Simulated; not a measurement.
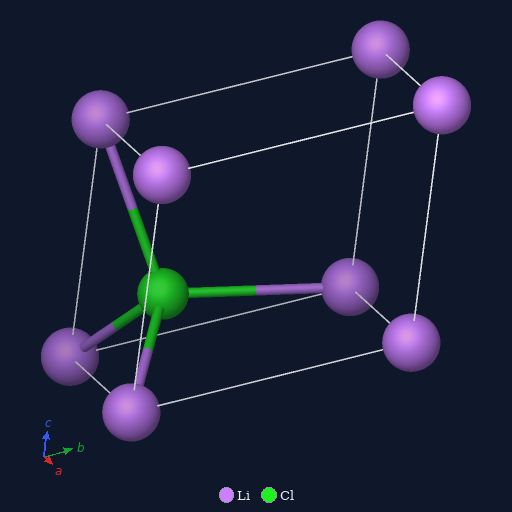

System: LiCl, space group F-43m (No. 216) (cell built by us, not taken from a database). The picture shows the cell.

Input of the run:
```
crystal:
  lattice:
    - [0.0, 2.7578258545, 2.7578258545]
    - [2.7578258545, 0.0, 2.7578258545]
    - [2.7578258545, 2.7578258545, 0.0]
  atoms:
    - { symbol: Li, position: [0.0, 0.0, 0.0] }
    - { symbol: Cl, position: [0.25, 0.25, 0.25] }
basis:
  ecutwfc: 420
kpoints:
  mp_grid: { grid: [8, 8, 8] }
hamiltonian:
  xc: pbe
scf:
  occupations: { method: fixed }
output:
  forces: true
  stress: true
  eigenvalues: true
  polarization: {}
elastic:
  mode: relaxed_ion
  stencil: two_point
```

Command:
```bash
dft run input.yaml --threads 1 --pin off --max-ram 2048MiB --backend cpu --events-out ev --progress --plain --runs-dir out
```

How it was computed, with an electronic-structure code: proper piezoelectric stress tensor of an insulator from Berry phases at small strains, Voigt columns xx yy zz yz xz xy, Cartesian axes of the cell vectors; plane waves with PAW datasets, Γ-centred k mesh. Level: PBE, no spin polarisation.

wave cutoff 420 eV; k mesh 8×8×8; occupations fixed; pressure 0 GPa; ions relaxed; strain amplitude 0.002.

Predict the piezoelectric tensor e in Voigt notation.

The largest components, equal in size at 0.185 C/m², are e14, e25 and e36. Three components exceed 1 % of the largest: e14 = 0.185, e25 = 0.185, e36 = 0.185 C/m².

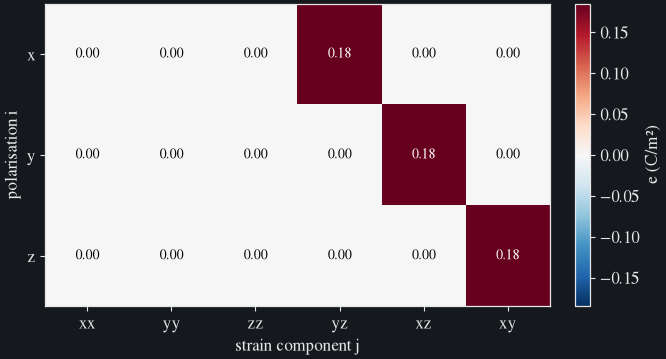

The PBE elastic-constant run behind this (2 atoms in its input) took 46 s of wall time on one thread of Arm Neoverse V1, with a peak memory of 0.36 GiB. The host was shared, and the program was a development build.
